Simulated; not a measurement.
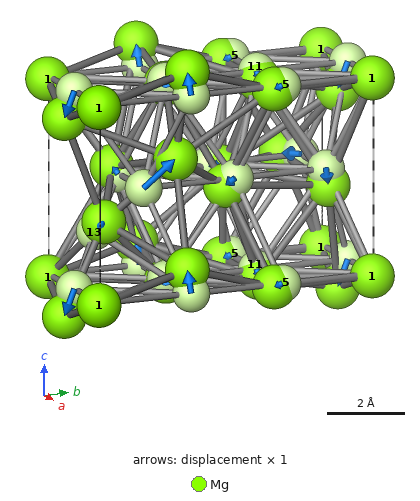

A relaxation of a defect cell of composition Mg. The starting structure is drawn faded, the final one solid; blue arrows show the displacements, at their true length.

Style: ball-and-stick. Shown: the cell of the calculation, slightly off an axis.

It is an interstitial Mg in hcp Mg. The run was meant to prepare an end point of a later path (interstitial hop) calculation, from a guessed geometry; whether the relaxed structure still is that end point isn't judged here.

The calculation used DFT PBEsol, scalar-relativistic, plane waves, PAW. (plane-wave cutoff 420 eV; k-point mesh 3 × 2 × 3; occupations fermi dirac; smearing width 0.1 eV; no spin polarisation; atoms relaxed in a fixed cell; force threshold 0.03 eV/Å; at most 60 steps)

Question: Describe the change and its energy.

Answer: The largest move is that of a Mg atom, 1.17 Å along [3 2 3]. The lattice vectors keep their values. Among the contacts that change: Mg–Mg 4.531 → 3.237 Å, Mg–Mg 4.275 → 3.172 Å, Mg–Mg 3.836 → 2.918 Å, Mg–Mg 4.531 → 3.677 Å. Among the angles between lasting bonds that change: Mg–Mg–Mg 176.0° → 124.1°, Mg–Mg–Mg 92.6° → 136.6°, Mg–Mg–Mg 176.7° → 133.5°. The energy falls by 3.872 eV per cell of the calculation in 8 accepted moves (9 points after the start). Largest force component: 2.9 eV/Å at the start, 0.016 eV/Å at the end. 1 step only repeated the SCF at the same geometry. The run took 61 s on 2 threads of Arm Neoverse V1, with other jobs on the host, peak memory 0.57 GiB.

Limits of the set-up: the k-point mesh may be coarse for a cell with partly filled bands; the periodic images lie only 5.2 Å apart, so the values are limited by the cell's size.
